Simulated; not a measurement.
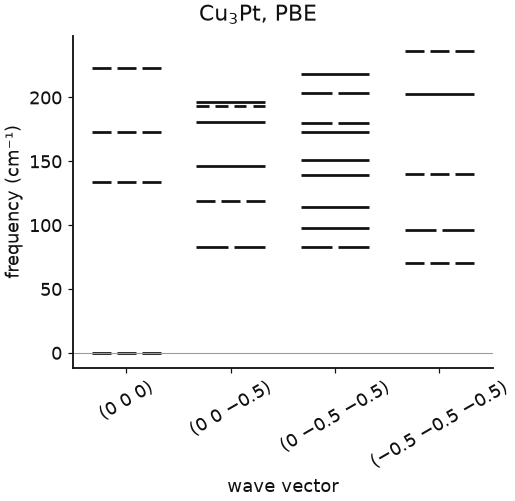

The figure shows the phonon frequencies at several wave vectors (in fractions of the reciprocal vectors of the given cell) for Cu₃Pt, space group Pm-3m (No. 221) (cell built by us, not taken from a database). Imaginary frequencies are drawn as negative.

The given structure:
```
CELL_PARAMETERS angstrom
3.72787 0.00000 0.00000
0.00000 3.72787 0.00000
0.00000 0.00000 3.72787
ATOMIC_POSITIONS crystal
Cu 0.00000 0.50000 0.50000
Cu 0.50000 0.00000 0.50000
Cu 0.50000 0.50000 0.00000
Pt 0.00000 0.00000 0.00000
```

How it was computed, with an electronic-structure code: harmonic phonon frequencies at the irreducible points of a q mesh with atoms at rest in the given cell, q in fractions of the reciprocal cell vectors, no long-range term at q = 0, imaginary frequencies are negative, the first points where there are many; plane waves with PAW datasets. Level: PBE, no spin polarisation.

- wave cutoff: 420 eV
- k mesh: 12×12×12
- occupations: Fermi–Dirac
- smearing width: 0.15 eV
- pressure: 0 GPa
- phonon method: linear response
- q mesh: 2×2×2

Are there unstable modes?

No frequency is imaginary, so the structure is stable to these displacements at the wave vectors computed.

What is the highest frequency?

The highest mode among the wave vectors computed lies at 236.4 cm⁻¹, at (−0.5 −0.5 −0.5).

Keep in mind: metal sensitive to the k mesh.

The computed values:

```tsv
at	frequency (cm⁻¹)
(0 0 0)	0.0
(0 0 0)	0.0
(0 0 0)	0.0
(0 0 0)	134.0
(0 0 0)	134.0
(0 0 0)	134.0
(0 0 0)	172.6
(0 0 0)	172.6
(0 0 0)	172.6
(0 0 0)	222.7
(0 0 0)	222.7
(0 0 0)	222.7
(0 0 -0.5)	83.0
(0 0 -0.5)	83.0
(0 0 -0.5)	118.6
(0 0 -0.5)	118.6
(0 0 -0.5)	121.3
(0 0 -0.5)	145.9
(0 0 -0.5)	180.9
(0 0 -0.5)	193.1
(0 0 -0.5)	193.1
(0 0 -0.5)	194.8
(0 0 -0.5)	194.8
(0 0 -0.5)	196.6
(0 -0.5 -0.5)	83.0
(0 -0.5 -0.5)	83.0
(0 -0.5 -0.5)	97.4
(0 -0.5 -0.5)	113.9
(0 -0.5 -0.5)	139.2
(0 -0.5 -0.5)	151.2
(0 -0.5 -0.5)	173.1
(0 -0.5 -0.5)	180.0
(0 -0.5 -0.5)	180.0
(0 -0.5 -0.5)	203.8
(0 -0.5 -0.5)	203.8
(0 -0.5 -0.5)	218.1
(-0.5 -0.5 -0.5)	70.4
(-0.5 -0.5 -0.5)	70.4
(-0.5 -0.5 -0.5)	70.4
(-0.5 -0.5 -0.5)	96.3
(-0.5 -0.5 -0.5)	96.3
(-0.5 -0.5 -0.5)	140.0
(-0.5 -0.5 -0.5)	140.0
(-0.5 -0.5 -0.5)	140.0
(-0.5 -0.5 -0.5)	202.7
(-0.5 -0.5 -0.5)	236.4
(-0.5 -0.5 -0.5)	236.4
(-0.5 -0.5 -0.5)	236.4
```

Run time: the PBE phonon run behind this needed 57 min of wall time on one thread of Arm Neoverse V1, with a peak memory of 1.8 GiB. The command was `dft run input.yaml --threads 1 --pin off --max-ram 2560MiB --backend cpu --events-out ev --progress --plain --runs-dir out`. The host was shared with other jobs. The program was a development build.
